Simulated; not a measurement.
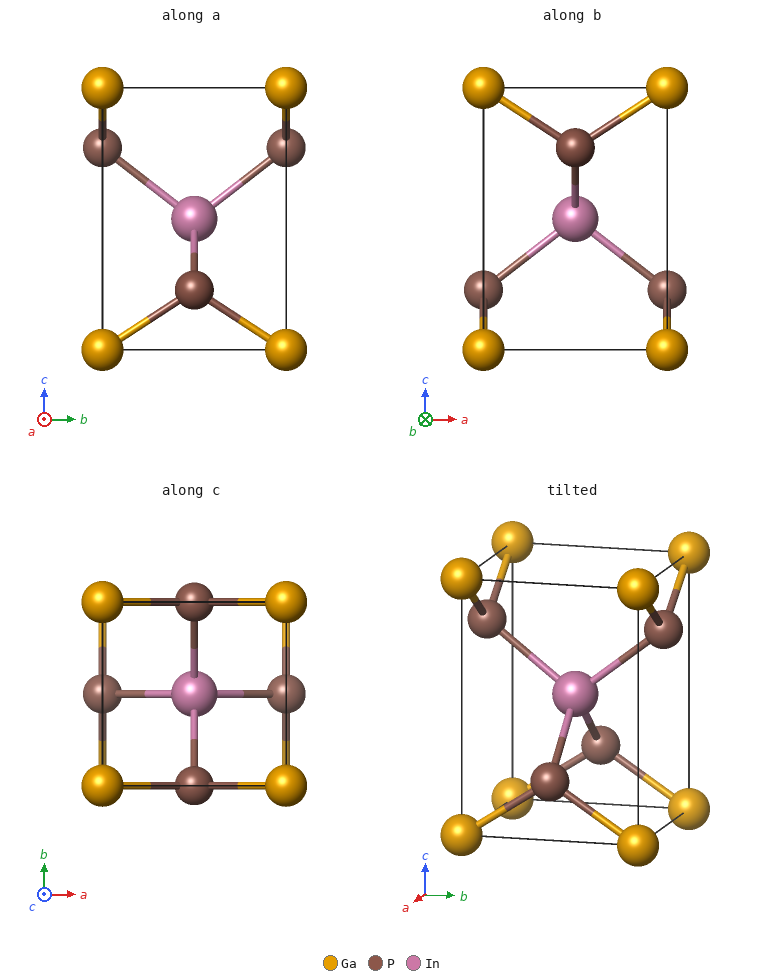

The crystal in a ball-and-stick representation, seen along the a axis, along the b axis, along the c axis and slightly off an axis. The conventional unit cell is drawn as a box.

Lattice parameters: a = 3.9827 Å, b = 3.9827 Å, c = 5.6817 Å, α = 90.000°, β = 90.000°, γ = 90.000°.

Express the structure as a CIF with its space group and independent sites, with free fractional coordinates to two decimals.

```cif
data_structure
_symmetry_space_group_name_H-M 'P -4 m 2'
_symmetry_Int_Tables_number 115
_cell_length_a 3.9827
_cell_length_b 3.9827
_cell_length_c 5.6817
_cell_angle_alpha 90.000
_cell_angle_beta 90.000
_cell_angle_gamma 90.000
_cell_volume 90.12
loop_
_atom_site_label
_atom_site_type_symbol
_atom_site_symmetry_multiplicity
_atom_site_Wyckoff_symbol
_atom_site_fract_x
_atom_site_fract_y
_atom_site_fract_z
_atom_site_occupancy
Ga1 Ga 1 a 0.00 0.00 0.00 1
P1 P 2 g 0.00 0.50 0.23 1
In1 In 1 c 0.50 0.50 0.50 1
```

Starting structure: a structure type filled with these elements by a generator (whether the compound takes this form wasn't checked). The cell was then strained or its atoms displaced on purpose. An electronic-structure calculation with the program was run on it.

The PBE single point behind this (4 atoms in its input) needed 2.2 s of wall time on 4 threads of Arm Neoverse V2. The command was `dft run input.yaml --threads 4 --pin off --max-ram 3686MiB --backend cpu --events-out ev --progress --plain --runs-dir out`. The host was shared, and the program was a development build.
